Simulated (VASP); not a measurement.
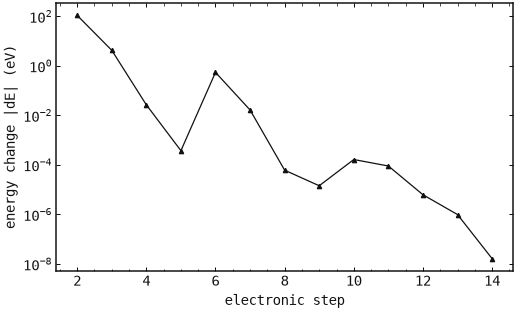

Figure. Electronic steps of a calculation: energy change |dE|. CdS (F-43m, 2 atoms in the cell; hydrostatic strain +2.0%); DFT, PBE, plane waves, PAW in VASP 6.6.1; cutoff 520 eV, 8×8×8 k-mesh, Fermi–Dirac smearing of 0.02 eV.

The run converged; it took 14 steps. The energy change falls unevenly and jumps up by a factor of two or more twice on the way down, most sharply at step 6 (by about 3 orders of magnitude). The jump at step 6 comes where the charge density, held fixed for the first 5 steps, starts to be updated. The energy change starts near 100 and ends near 2 × 10⁻⁸ eV.

Timing: the PBE single point behind this (2 atoms in its input) took 14 s (wall time) on one MPI rank of Intel Xeon Platinum 8488C. Launch command: `mpirun -np 1 vasp_std`. The host was shared with other jobs, which can slow a run.
